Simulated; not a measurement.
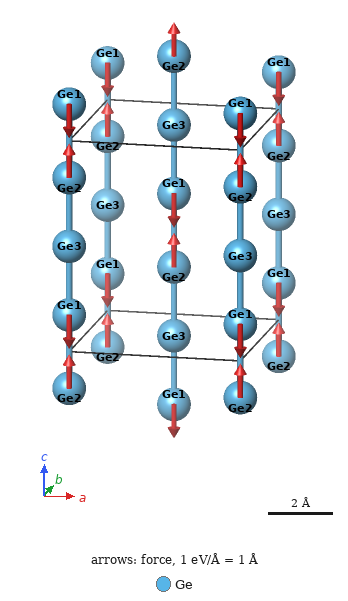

Starting geometry of solid Ge (a generated structure, set up in I4/mmm) (coarse preliminary run) with the computed forces as red arrows. The picture is a ball-and-stick view of the conventional cell (2 times the calculation's cell), seen slightly off an axis. Lengths and directions refer to the drawn axes.

Method: DFT PBE, scalar-relativistic, plane waves, PAW.

Input
```yaml
crystal:
  lattice:
    - [-2.77196169, 2.77196169, 3.4305813]
    - [2.77196169, -2.77196169, 3.4305813]
    - [2.77196169, 2.77196169, -3.4305813]
  atoms:
    - { symbol: Ge, position: [0.17395913, 0.17395913, 0.0] }
    - { symbol: Ge, position: [0.82604087, 0.82604087, 0.0] }
    - { symbol: Ge, position: [0.5, 0.5, 0.0] }
basis:
  ecutwfc: 420
kpoints:
  mp_grid: { grid: [4, 4, 4] }
hamiltonian:
  xc: pbe
scf:
  occupations: { method: gaussian, width: 0.1 }
  lower_state_search: "off"
output:
  forces: true
  stress: true
  eigenvalues: true
relax:
  adjacent_minimum: "off"
  f_tol: 0.04
  max_steps: 70
  cell: { stress_tol: 0.4 }
```

Command:
```bash
dft run input.yaml --threads 1 --pin off --max-ram 2560MiB --backend cpu --events-out ev --progress --plain --runs-dir out
```

Is this structure relaxed? If not, where do the atoms go?

Answer. It isn't relaxed: the largest force vector, on Ge atoms, is 1.11 eV/Å. The atoms end up moving mostly along the starting forces (cosine between the two patterns 1.00). The largest moves relative to the cell, 0.062 Å, are those of Ge1 and Ge2. Ge1 goes along −c. The volume changes by −44.2 %, with a = b 5.544 → 3.732 Å (−32.7 %), c 6.861 → 8.442 Å (+23.0 %). Near-neighbour distances that change, for instance: Ge1–Ge3 4.098 → 2.990 Å, Ge1–Ge2 4.057 → 2.991 Å, Ge1–Ge3 (another image) 2.237 → 2.814 Å, Ge1–Ge2 (another image) 2.387 → 2.813 Å. The space group stays I4/mmm (No. 139). Over 12 accepted moves (15 points after the start) the energy falls by 998 meV per atom. The largest force component goes from 1.1 to 0.00082 eV/Å. The pressure goes from 4.26 to 0.01 GPa. The line search rejected the trial step at point 8 of the run, counted from 0. At 2 points the geometry stayed and the basis and grid were re-selected for the new cell (energy shift of 9.3 meV per atom at most each time). The run took 29 s on 1 thread of Arm Neoverse V2, on a shared host, peak memory 0.35 GiB.
